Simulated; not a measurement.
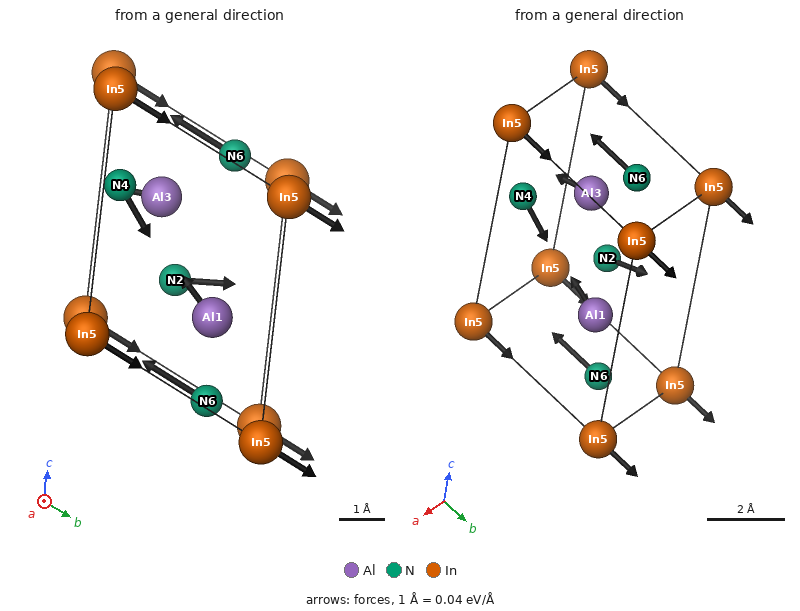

Spheres-only representation of a periodic structure, projected from two general directions. The cell (the run's own, in a reduced setting) is drawn as a box. The arrows are the computed forces on the atoms.

System: Al2InN3. Results below were computed with DFT, PBE, plane waves, PAW; the settings were E_cut = 420 eV, k-points about 0.24 Å⁻¹ apart, Fermi-Dirac smearing of 0.02 eV, no spin polarisation.

**Is the structure at a minimum of the energy?**

No. The atoms still feel forces of up to about 0.055 eV/Å, above a usual threshold of 0.01 to 0.03 eV/Å.

**Name the atom under the greatest force.**

N6, about 0.055 eV/Å.

**How do the mean forces compare between the elements?**

Mean magnitudes: about Al 0.031 eV/Å, In 0.04 eV/Å, N 0.046 eV/Å.

Starting structure: a structure type filled with these elements by a generator (whether the compound takes this form wasn't checked). Earlier steps of the study may have refined or changed the cell and positions. It went into a calculation with the program.

The PBE band structure behind this (6 atoms in its input) took 14 s of wall time on 2 threads of AMD EPYC 7R13 (Zen 3), with a peak memory of 0.63 GiB. The command was `dft run input.yaml --threads 2 --pin off --max-ram 29491MiB --backend cpu --events-out ev --progress --plain --runs-dir out`. The host was shared with other jobs. The program was a development build.
